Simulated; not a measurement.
**Geometry relaxation of BAs**

- system: BAs (Cmme, 4 atoms in the cell)
- method: DFT PBE, scalar-relativistic, plane waves, PAW, no spin polarisation

The structure was made by a generator, so it may or may not be a known phase. Figures and captions count atoms from 1; the log counts them from 0 in places.

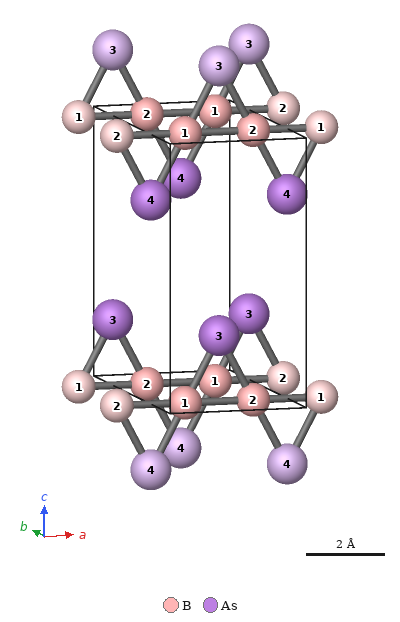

**Figure 1.** The structure as given in the input (ball-and-stick view of the cell 2 times as large as that of the calculation, set on its symmetry axes, seen slightly off an axis; neighbours outside the cell are drawn fainter; atoms are numbered from 1 in the order of the input). Near neighbours in the crystal (not all of them lie inside the picture): B has 2 As at 1.95 Å and 2 B at 1.84 Å; As has 2 B at 1.95 Å.

Input file:
```yaml
crystal:
  lattice:
    - [1.8397140373, -3.5022122983, 0.0]
    - [1.8397140373, 3.5022122983, 0.0]
    - [0.0, 0.0, 7.0582445936]
  atoms:
    - { symbol: B, position: [0.0, 0.5, 0.0] }
    - { symbol: B, position: [0.5, 0.0, 0.0] }
    - { symbol: As, position: [0.25, 0.75, 0.2433909054] }
    - { symbol: As, position: [0.75, 0.25, 0.7566090946] }
basis:
  ecutwfc: 420
kpoints:
  mp_grid: { grid: [14, 14, 8] }
hamiltonian:
  xc: pbe
scf:
  occupations: { method: gaussian, width: 0.1 }
output:
  forces: true
  stress: true
  eigenvalues: true
  write_density: true
  write_potential: true
  elf: true
  volumetric_format: npy
relax:
  adjacent_minimum: "off"
  f_tol: 0.01
  max_steps: 80
  cell: { stress_tol: 0.05 }
```

Run on 1 thread of Intel Xeon @ 2.90GHz (Ice Lake), 64 GiB of memory available, shared host.

Run as:
```bash
dft run input.yaml --threads 1 --pin off --max-ram 2048MiB --backend cpu --events-out ev --progress --plain --runs-dir out
```

The program's output:
```
Engine: dft, x86_64-unknown-linux-gnu
Pseudopotentials: kind: paw
Pseudopotential: B, paw, valence charge 3, recommended cutoff 420 eV (normal), B.paw
Pseudopotential: As, paw, valence charge 15, recommended cutoff 420 eV (normal), As.paw
Functional definition: PBE
  parameter kappa = 0.804
  parameter beta = 0.06672455060314922
  exchange = pbe_x(kappa = kappa, mu = beta*pi^2/3)
  correlation = pbe_c(beta = beta)
Crystal: 4 atoms, lattice volume = 90.954 Å³
Basis set: ecut = 420 eV, 1763 PW (Γ), exchange–correlation on 54×54×96 points (8 copies of the dense FFT grid, shifted against one another)
Bands: 22, of which v1, the nominal top of the filled ones, is band 18 counted from 1 (17 counted from 0)
Symmetry: 8 space group operations
Space group: Cmme (ITA 67), of the structure as read, at distance tolerance 4.5e-5 Å
k-points: 285 of 1568
Non-local potential: B, projectors of the file, l = 0: 2, l = 1: 2, l = 2: 1
Non-local potential: As, projectors of the file, l = 0: 2, l = 1: 2, l = 2: 3, l = 3: 1
PAW form: soft (Blöchl's): semilocal exchange-correlation on the pseudo side does not see the compensation charge
PAW one-centre angular grid: B, 110 points (default); XC on 64 Gauss nodes
PAW one-centre angular grid: As, 590 points (default); XC on 64 Gauss nodes
Initial density: superposition of atomic densities (neutral atoms: chi_scale 0, normalization atom), corrected by the library's trained network
Initial wavefunctions: pseudopotential atomic-orbital guess
Functional: x = pbe(κ = 0.804, μ = 0.2195149727645171), c = pbe(β = 0.06672455060314922)
SCF iter   1: F=—  HF=-10020.914715 eV  |F-HF|=—  |Δ(HF+E_count)|=         —  Δρ=8.17e-3  dr2=1.65e-1  ethr=1.77e-3  ⟨swp⟩=5.6  Hψ=28813  notcnv=0
preconditioner: auto → LDOS  [metal: Δε(μ)=0.012 eV  Ē_g=8.300 eV  σ=0.100 eV  W_gap=0.07  n_scr=22 (ndim 8)  ℏωp=15.6 eV  f_vac=0.110  D(μ)=1.30/eV (n_scr^D=2)  β→1.0]
SCF iter   2: F=—  HF=-10020.891268 eV  |F-HF|=—  |Δ(HF+E_count)|=   2.34e-2  Δρ=3.80e-3  dr2=5.04e-2  ethr=4.59e-4  ⟨swp⟩=2.4  Hψ=11225  notcnv=0  defer=5
SCF iter   3: F=—  HF=-10020.883029 eV  |F-HF|=—  |Δ(HF+E_count)|=   8.24e-3  Δρ=8.90e-4  dr2=2.62e-3  ethr=1.40e-4  ⟨swp⟩=2.0  Hψ=8898  notcnv=0  defer=5
SCF iter   4: F=—  HF=-10020.882568 eV  |F-HF|=—  |Δ(HF+E_count)|=   4.61e-4  Δρ=1.37e-4  dr2=2.59e-5  ethr=7.28e-6  ⟨swp⟩=2.0  Hψ=7687  notcnv=0  defer=5
SCF iter   5: F=—  HF=-10020.882572 eV  |F-HF|=—  |Δ(HF+E_count)|=   4.64e-6  Δρ=2.85e-5  dr2=1.14e-6  ethr=7.20e-8  ⟨swp⟩=2.0  Hψ=8210  notcnv=0  defer=5
SCF iter   6: F=-10020.882573 eV  HF=-10020.882573 eV  |F-HF|=8.90e-8  |Δ(HF+E_count)|=   3.77e-7  Δρ=5.09e-6  dr2=3.03e-8  ethr=2.78e-10  ⟨swp⟩=11.4  Hψ=49311  notcnv=0
SCF 1 converged in 6 iterations: F = -10020.882573 eV  dr2 = 3.03e-8
  Residual-converged pass: ⟨swp⟩=1.0  Hψ=7414  notcnv=0  max |occ|·‖R‖ = 7.1e-9 eV (tolerance 1.0e-8 eV)  dr2=3.03e-8  dr2_onsite=9.90e-8  max |Δocc| = 1.2e-10
  greatest PAW one-centre occupation: 0.999 electrons in one spin orbital (limit 2), on the As atom at site 3 (counted from 0), in its partial waves of l = 2
relax step   1: F+E_penalty+E_count = -10020.88257269 eV  Δ(F+E_penalty+E_count) = +0.000e0 eV  max|allowed force component| = 7.960e-3 eV/Å  Δτ_max = 0.0000 Å  P = +0.428 GPa  Ω = 90.954 Å³  (6 SCF iters, dr2 threshold 1.00e-7 eV, accepted)
Crystal: 4 atoms, lattice volume = 91.904 Å³
Basis set: ecut = 420 eV, 1799 PW (Γ), exchange–correlation on 54×54×96 points (8 copies of the dense FFT grid, shifted against one another)
Initial density: handed on by an earlier stage of this run
Initial wavefunctions: those handed on with the density
iter 1 solved again at ethr=8.48e-6 eV; its pass at ethr=3.10e-3 eV (dr2=3.05e-3 eV) is discarded
SCF iter   1: F=—  HF=-10020.885006 eV  |F-HF|=—  |Δ(HF+E_count)|=         —  Δρ=9.98e-4  dr2=3.11e-3  ethr=8.48e-6  ⟨swp⟩=2.2  Hψ=30662  notcnv=0
preconditioner: auto → LDOS  [metal: Δε(μ)=0.010 eV  Ē_g=8.288 eV  σ=0.100 eV  W_gap=0.05  n_scr=22 (ndim 8)  ℏωp=15.5 eV  f_vac=0.123  D(μ)=1.39/eV (n_scr^D=2)  β→1.0]
SCF iter   2: F=—  HF=-10020.884661 eV  |F-HF|=—  |Δ(HF+E_count)|=   3.45e-4  Δρ=5.66e-4  dr2=1.13e-3  ethr=8.48e-6  ⟨swp⟩=2.0  Hψ=7879  notcnv=0
SCF iter   3: F=—  HF=-10020.884465 eV  |F-HF|=—  |Δ(HF+E_count)|=   1.96e-4  Δρ=1.05e-4  dr2=3.44e-5  ethr=3.15e-6  ⟨swp⟩=2.0  Hψ=7767  notcnv=0
SCF iter   4: F=—  HF=-10020.884461 eV  |F-HF|=—  |Δ(HF+E_count)|=   4.01e-6  Δρ=1.72e-5  dr2=3.55e-7  ethr=1.11e-9  ⟨swp⟩=9.7  Hψ=50700  notcnv=0
SCF iter   5: F=-10020.884461 eV  HF=-10020.884461 eV  |F-HF|=2.70e-8  |Δ(HF+E_count)|=   1.46e-7  Δρ=3.85e-6  dr2=1.98e-8  ethr=9.86e-10  ⟨swp⟩=6.9  Hψ=41343  notcnv=0
SCF 2 converged in 5 iterations: F = -10020.884461 eV  dr2 = 1.98e-8
relax step   2: F+E_penalty+E_count = -10020.88446106 eV  Δ(F+E_penalty+E_count) = -1.888e-3 eV  max|allowed force component| = 6.537e-3 eV/Å  Δτ_max = 0.0054 Å  P = +0.210 GPa  Ω = 91.904 Å³  energy of the carried Pulay correction = -3.582e-4 eV  (5 SCF iters, dr2 threshold 4.00e-7 eV, accepted)
Crystal: 4 atoms, lattice volume = 93.174 Å³
Basis set: ecut = 420 eV, 1831 PW (Γ), exchange–correlation on 54×54×96 points (8 copies of the dense FFT grid, shifted against one another)
iter 1 solved again at ethr=1.31e-5 eV; its pass at ethr=3.10e-3 eV (dr2=4.73e-3 eV) is discarded
SCF iter   1: F=—  HF=-10020.885892 eV  |F-HF|=—  |Δ(HF+E_count)|=         —  Δρ=1.25e-3  dr2=4.84e-3  ethr=1.31e-5  ⟨swp⟩=2.5  Hψ=33371  notcnv=0
preconditioner: auto → LDOS  [metal: Δε(μ)=0.007 eV  Ē_g=8.275 eV  σ=0.100 eV  W_gap=0.04  n_scr=22 (ndim 8)  ℏωp=15.4 eV  f_vac=0.129  D(μ)=1.44/eV (n_scr^D=2)  β→1.0]
SCF iter   2: F=—  HF=-10020.885353 eV  |F-HF|=—  |Δ(HF+E_count)|=   5.39e-4  Δρ=6.90e-4  dr2=1.64e-3  ethr=1.31e-5  ⟨swp⟩=2.0  Hψ=7866  notcnv=0
SCF iter   3: F=—  HF=-10020.885068 eV  |F-HF|=—  |Δ(HF+E_count)|=   2.85e-4  Δρ=1.25e-4  dr2=5.02e-5  ethr=4.56e-6  ⟨swp⟩=2.0  Hψ=7780  notcnv=0
SCF iter   4: F=—  HF=-10020.885062 eV  |F-HF|=—  |Δ(HF+E_count)|=   5.91e-6  Δρ=2.12e-5  dr2=6.04e-7  ethr=1.39e-7  ⟨swp⟩=2.0  Hψ=7729  notcnv=0
SCF iter   5: F=-10020.885062 eV  HF=-10020.885062 eV  |F-HF|=6.94e-8  |Δ(HF+E_count)|=   1.93e-7  Δρ=5.13e-6  dr2=3.44e-8  ethr=1.11e-9  ⟨swp⟩=10.8  Hψ=47779  notcnv=0
SCF 3 converged in 5 iterations: F = -10020.885062 eV  dr2 = 3.44e-8
  Residual-converged pass: ⟨swp⟩=1.0  Hψ=7411  notcnv=0  max |occ|·‖R‖ = 7.1e-9 eV (tolerance 1.0e-8 eV)  dr2=3.44e-8  dr2_onsite=7.92e-8  max |Δocc| = 2.2e-10
relax step   3: F+E_penalty+E_count = -10020.88506187 eV  Δ(F+E_penalty+E_count) = -6.008e-4 eV  max|allowed force component| = 8.054e-3 eV/Å  Δτ_max = 0.0081 Å  P = -0.005 GPa  Ω = 93.174 Å³  energy of the carried Pulay correction = -8.316e-4 eV  (5 SCF iters, dr2 threshold 4.00e-7 eV, accepted)
Initial wavefunctions: pseudopotential atomic-orbital guess (no wavefunctions were taken with the density)
iter 1 solved again at ethr=8.37e-8 eV; its pass at ethr=3.10e-3 eV (dr2=3.01e-5 eV) is discarded
SCF iter   1: F=—  HF=-10020.885959 eV  |F-HF|=—  |Δ(HF+E_count)|=         —  Δρ=3.41e-5  dr2=1.74e-7  ethr=8.37e-8  ⟨swp⟩=3.3  Hψ=44159  notcnv=0
preconditioner: auto → LDOS  [metal: Δε(μ)=0.009 eV  Ē_g=8.279 eV  σ=0.100 eV  W_gap=0.05  n_scr=22 (ndim 8)  ℏωp=15.4 eV  f_vac=0.129  D(μ)=1.44/eV (n_scr^D=2)  β→1.0]
SCF iter   2: F=—  HF=-10020.885970 eV  |F-HF|=—  |Δ(HF+E_count)|=   1.11e-5  Δρ=8.96e-6  dr2=1.44e-7  ethr=4.83e-10  ⟨swp⟩=2.8  Hψ=11942  notcnv=0
SCF iter   3: F=—  HF=-10020.885970 eV  |F-HF|=—  |Δ(HF+E_count)|=   2.62e-7  Δρ=3.32e-6  dr2=3.26e-9  ethr=4.01e-10  ⟨swp⟩=2.0  Hψ=11429  notcnv=0
SCF iter   4: F=—  HF=-10020.885970 eV  |F-HF|=—  |Δ(HF+E_count)|=   6.99e-8  Δρ=4.30e-7  dr2=1.45e-10  ethr=9.06e-12  ⟨swp⟩=2.0  Hψ=11458  notcnv=0
SCF iter   5: F=—  HF=-10020.885970 eV  |F-HF|=—  |Δ(HF+E_count)|=  4.95e-10  Δρ=1.17e-7  dr2=4.13e-11  ethr=1.00e-12  ⟨swp⟩=7.6  Hψ=32922  notcnv=0
SCF iter   6: F=-10020.885970 eV  HF=-10020.885970 eV  |F-HF|=3.64e-12  |Δ(HF+E_count)|=  1.09e-11  Δρ=3.28e-8  dr2=6.89e-13  ethr=1.00e-12  ⟨swp⟩=6.0  Hψ=26573  notcnv=0
SCF 4 converged in 6 iterations: F = -10020.885970 eV  dr2 = 6.89e-13
relax step   4: F+E_penalty+E_count = -10020.88597021 eV  Δ(F+E_penalty+E_count) = -9.083e-4 eV  max|allowed force component| = 8.218e-3 eV/Å  Δτ_max = 0.0000 Å  P = +0.007 GPa  Ω = 93.174 Å³  stress off target by 2.70e-2 GPa  SCF on the basis re-selected at this cell (its energy is not comparable with the rows above)  (6 SCF iters)
```

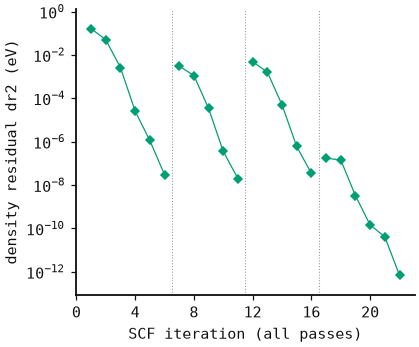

**Figure 2.** Convergence of the self-consistent field: density residual dr2 against the SCF iteration. The dotted lines part the SCF passes of the relaxation: geometry steps, rejected trials and re-solves on a re-selected basis. The passes take 6, 5, 5 and 6 iterations.

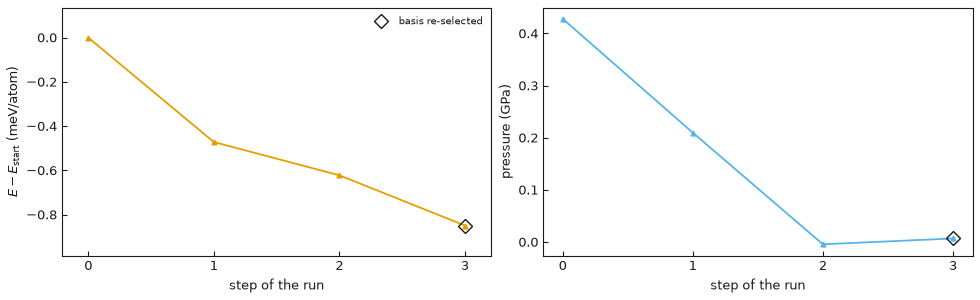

**Figure 3.** Progress of the relaxation, step by step (the first geometry is step 0 here and step 1 in the log).

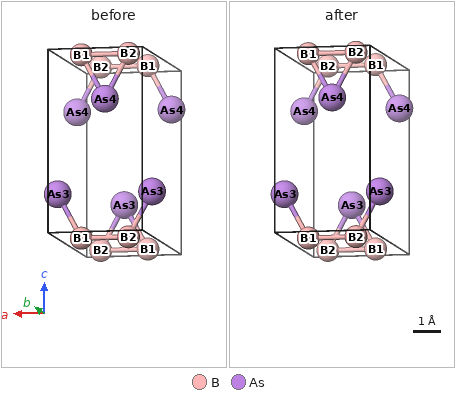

**Figure 4.** Before (left) and after (right) the relaxation, at one scale (ball-and-stick view of the cell 2 times as large as that of the calculation, set on its symmetry axes, seen at an oblique angle). The largest moves relative to the cell, 0.014 Å, are those of As3 and As4. B stays in place. The drawn cell changes as follows: a 3.679 → 3.715 Å (+1.0 %), b 7.004 → 7.069 Å (+0.9 %), c 7.058 → 7.095 Å (+0.5 %); the volume changes by +2.4 %. Among the contacts that change: B1–B2 1.840 → 1.858 Å. The space group stays Cmme (No. 67). Over 2 geometry steps the energy falls by 0.6 meV per atom. The largest force component goes from 0.008 to 0.0082 eV/Å. The pressure goes from 0.43 to 0.01 GPa. A last SCF at the same geometry on a re-selected plane-wave basis shifts the energy by −0.2 meV per atom. (Atoms are counted from 1 in the order of the input.)

```
basis re-selected at this cell: Δ(F+E_penalty+E_count) = -9.083e-4 eV, ΔP = +0.011 GPa vs the last step (what re-selecting the basis moved, of the pressure what is left beyond the Pulay correction that the steps carried, after the strain that the cell walked since its last selection, with what the two solves' SCF thresholds leave and, on support functions, any second-order correction that the steps lacked; it is no measure of the basis error at this ecutwfc). This SCF's stress stands 2.70e-2 GPa from its target on what of the cell is left free (relax.cell.stress_tol is 5.00e-2 GPa) and its largest allowed force component is 8.22e-3 eV/Å (relax.f_tol is 1.00e-2 eV/Å): within both
SCF converged after 6 iterations
Free energy (F): -10020.885970 eV
Harris-Foulkes:  -10020.885970 eV  (|F-HF|=3.64e-12)
Internal energy: -10020.878747 eV  (E = F + TS)
E sigma→0 (E₀):  -10020.882359 eV
Entropy (-TS):   -0.007223 eV (-1.806 meV/atom)
Fermi energy:    3.916418 eV
--- Per-component energies (eV) ---
  E_band       = -639.716513
  E_kinetic    = 294.094550
  E_local      = -4653.133512  (includes V_loc(G=0)·N_el)
  E_nonlocal   = -1316.707247
  E_hartree    = 2402.085593
  E_xc         = -218.283892
  E_vxc        = -228.580631  (∫ρ·V_xc dr)
  E_paw        = -3826.501918  (= ΣΔE_a)
  E_vpaw       = 460.439104  (= ΣTr[D̂ρ^β])
  E_aug_tail   = 0.000009  (compensation charges beyond the density's cutoff)
  E_ewald      = -2702.432331
  E_smearing   = -0.007223  (= −TS)
  E_closure    = -0.000000  (closes the sum)
  Σ components = -10020.885970   (vs F -10020.885970, Δ=0.00e0)
--- Forces (eV/Å), atoms counted from 1 ---
  atom   1  B      0.00000000     0.00000000     0.00000000
  atom   2  B      0.00000000     0.00000000    -0.00000000
  atom   3  As     0.00000000    -0.00000000    -0.00821756
  atom   4  As    -0.00000000     0.00000000     0.00821756
  max |Σ_I F_I| component: 0.00e0 eV/Å
--- Stress (GPa, compression-positive) ---
        0.027032       0.000000      -0.000000
        0.000000       0.019409       0.000000
       -0.000000       0.000000      -0.026397
  P = ⅓ Tr σ = 0.0067 GPa (0.067 kbar)
--- Band table (eV; the first three rows and the last of 285) ---
  k-point 0: bands = ["-30.9958", "-30.9950", "-30.9691", "-30.9682", "-30.9612", "-30.9601", "-30.9467", "-30.9464", "-30.9348", "-30.9341", "-9.0938", "-7.3131", "-2.1297", "-0.2993", "2.4483", "2.7090", "2.7529", "3.5788", "5.3707", "6.9478", "8.0763", "8.7193"]
  k-point 1: bands = ["-30.9958", "-30.9950", "-30.9691", "-30.9682", "-30.9613", "-30.9600", "-30.9467", "-30.9464", "-30.9348", "-30.9341", "-9.0886", "-7.3283", "-2.0582", "-0.3373", "2.4511", "2.6196", "2.7147", "3.5693", "5.3544", "7.1904", "8.1028", "8.7203"]
  k-point 2: bands = ["-30.9959", "-30.9949", "-30.9691", "-30.9683", "-30.9614", "-30.9599", "-30.9467", "-30.9465", "-30.9348", "-30.9341", "-9.0757", "-7.3650", "-1.8621", "-0.4539", "2.3323", "2.4579", "2.7290", "3.5460", "5.3158", "7.7972", "8.1661", "8.7229"]
  k-point 284: bands = ["-30.9952", "-30.9939", "-30.9695", "-30.9687", "-30.9616", "-30.9599", "-30.9457", "-30.9455", "-30.9350", "-30.9342", "-8.5694", "-7.0416", "-0.9553", "-0.5140", "-0.3791", "2.1931", "2.2244", "2.2893", "3.1564", "6.0480", "9.4240", "10.2705"]
--- Relaxed structure (3 steps of the walk, 3 accepted, 1 SCFs on fresh bases) ---
  F+E_penalty+E_count = -10020.88597021 eV   max|allowed force component| = 8.218e-3 eV/Å   (the final SCF, on the basis selected at the relaxed cell)
  cell:  # Å, volume = 93.1742 Å³
    - [1.8576824028909433, -3.53458029675367, -1.530203040524506e-18]
    - [1.8576824028909433, 3.53458029675367, -1.5302030405245083e-18]
    - [-5.8707750872757775e-18, -2.4181728819023855e-33, 7.095065666442729]
  atoms:
    - { symbol: B, position: [2.7755575615628914e-17, 0.5, 3.07215812120933e-20] }
    - { symbol: B, position: [0.5, 2.7755575615628914e-17, 3.072158121209329e-20] }
    - { symbol: As, position: [0.25, 0.75, 0.24148251817722668] }
    - { symbol: As, position: [0.75, 0.25, 0.7585174818227733] }
```

Trajectory as extended XYZ (Å, eV, eV/Å), 4 frames, from step=1 to step=4:
```
4
Lattice="1.8397 -3.5022 0.0000 1.8397 3.5022 0.0000 0.0000 0.0000 7.0582" Properties=species:S:1:pos:R:3:forces:R:3 step=1 energy=-10020.88257 pressure_GPa=0.43
B     0.9199    1.7511    0.0000    0.0000   0.0000   0.0000
B     0.9199   -1.7511    0.0000    0.0000   0.0000   0.0000
As    1.8397    1.7511    1.7179    0.0000   0.0000   0.0080
As    1.8397   -1.7511    5.3403    0.0000   0.0000  -0.0080
4
Lattice="1.8477 -3.5159 0.0000 1.8477 3.5159 0.0000 0.0000 0.0000 7.0734" Properties=species:S:1:pos:R:3:forces:R:3 step=2 energy=-10020.88446 pressure_GPa=0.21
B     0.9239    1.7579    0.0000    0.0000   0.0000   0.0000
B     0.9239   -1.7579    0.0000    0.0000   0.0000   0.0000
As    1.8477    1.7579    1.7162    0.0000   0.0000  -0.0065
As    1.8477   -1.7579    5.3572    0.0000   0.0000   0.0065
4
Lattice="1.8577 -3.5346 0.0000 1.8577 3.5346 0.0000 0.0000 0.0000 7.0951" Properties=species:S:1:pos:R:3:forces:R:3 step=3 energy=-10020.88506 pressure_GPa=-0.00
B     0.9288    1.7673    0.0000    0.0000   0.0000   0.0000
B     0.9288   -1.7673    0.0000    0.0000   0.0000   0.0000
As    1.8577    1.7673    1.7133    0.0000   0.0000  -0.0081
As    1.8577   -1.7673    5.3817    0.0000   0.0000   0.0081
4
Lattice="1.8577 -3.5346 0.0000 1.8577 3.5346 0.0000 0.0000 0.0000 7.0951" Properties=species:S:1:pos:R:3:forces:R:3 step=4 energy=-10020.88597 pressure_GPa=0.01
B     0.9288    1.7673    0.0000    0.0000   0.0000   0.0000
B     0.9288   -1.7673    0.0000    0.0000   0.0000   0.0000
As    1.8577    1.7673    1.7133    0.0000   0.0000  -0.0082
As    1.8577   -1.7673    5.3817    0.0000   0.0000   0.0082
```

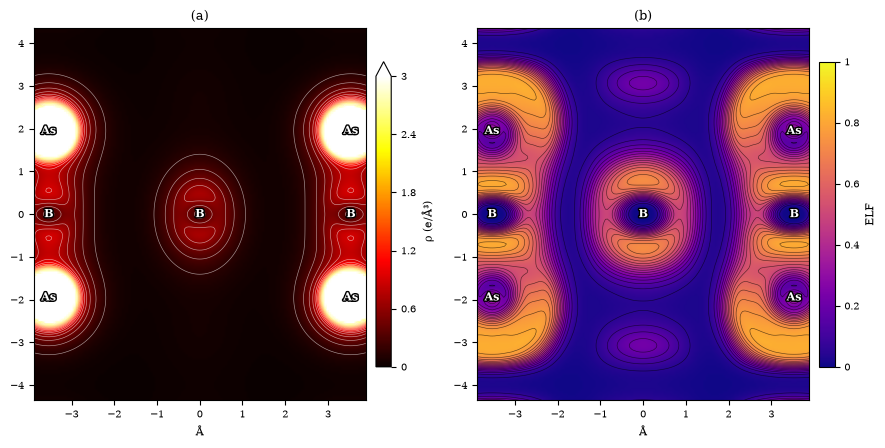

**Figure 5.** (a) valence charge density (pseudo); (b) ELF on the (101) plane of the conventional cell. The section cuts through B and As sites. Away from the nuclei the density in this plane falls to 0.007 e/Å³ at its lowest. In a PAW calculation such maps are meaningful between the atoms, not at the nuclei.

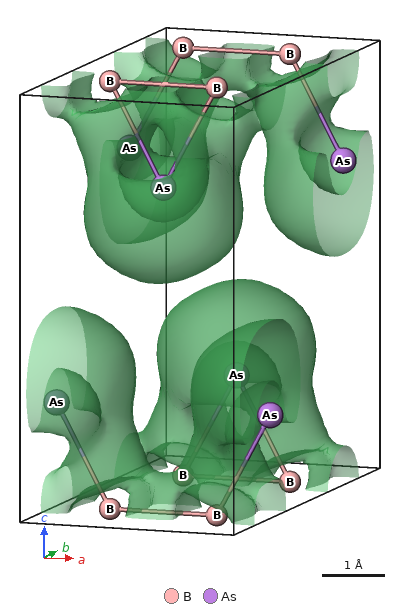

**Figure 6.** Isosurface of the ELF at 0.6 (green), seen slightly off an axis. Core shells and regions of very low density are left out. Sticks mark near contacts. The outline is the cell set on symmetry axes. Values along some short contacts: B–As (1.95 Å): the ELF peaks at about 0.80 between the atoms, which marks localised, shared-pair bonding.

Key numbers:

| quantity | value |
| --- | --- |
| outcome | converged |
| space group (tolerance 0.01 Å) | Cmme (67) |
| electrons treated | 36 |
| free energy | −10020.8860 eV |
| Fermi energy | 3.916 eV |
| gap on the k-point mesh | none (metallic) |
| pressure | 0.01 GPa |
| final volume | 93.17 Å³ |
| largest force (length of the vector) at the end | 0.008 eV/Å |
| final cell | a = 3.993 Å, b = 3.993 Å, c = 7.095 Å, α = 90.00°, β = 90.00°, γ = 124.55° |
| wall time | 1.7 min |
| peak memory | 0.76 GiB |
